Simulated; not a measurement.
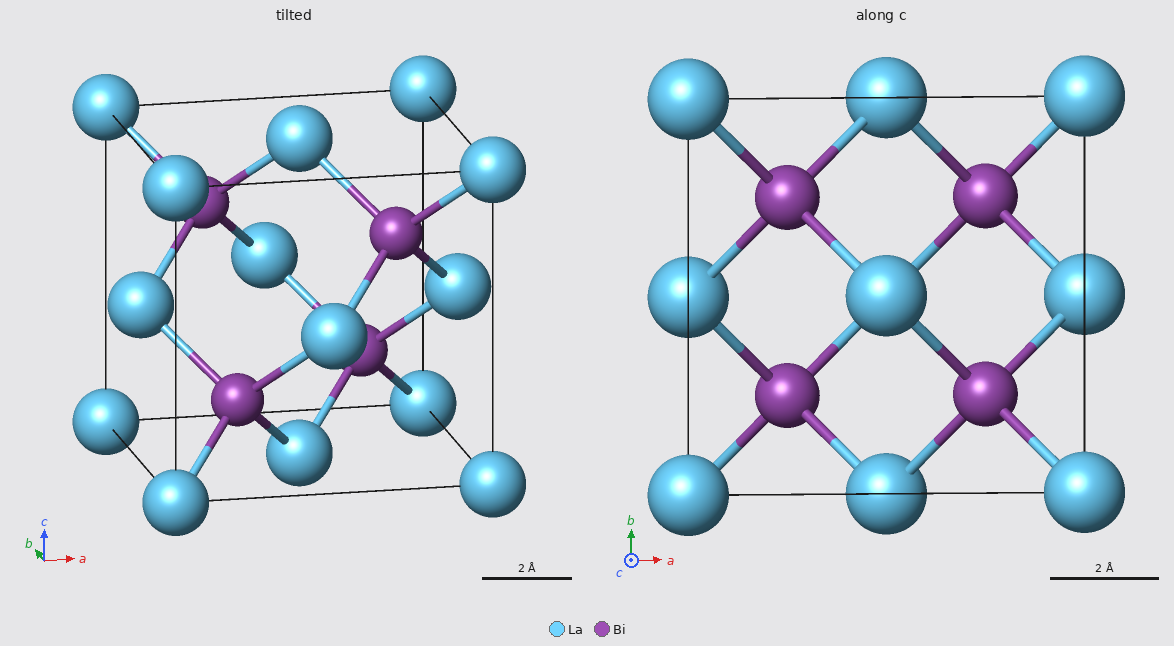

View slightly off an axis and along the c axis, drawn as a ball-and-stick model. Lines trace the edges of the drawn cell (a repeat of the simulation cell).

LaBi, a = 7.39 Å, b = 7.39 Å, c = 7.39 Å, α = 90.00°, β = 90.00°, γ = 89.56°.

Electronic-structure method: unnamed code, DFT, PBE, plane waves, PAW. Parameters: a 420 eV plane-wave basis, k-points about 0.25 Å⁻¹ apart, Fermi-Dirac smearing of 0.02 eV, no spin polarisation.

**What is the electronic character?**

A semiconductor at this level, with a gap of 1.23 eV, direct.

**Give the pressure and its sign.**

The computed pressure is 0.2 GPa (compressed: it would expand).

The cell started as a structure type filled with these elements by a generator (whether the compound takes this form wasn't checked). The cell was then strained or its atoms displaced on purpose. A calculation with the program used it as input.

Timing: the PBE single point behind this (2 atoms in its input) took 2.3 s of wall time on 4 threads (processor not recorded). The program was a development build.
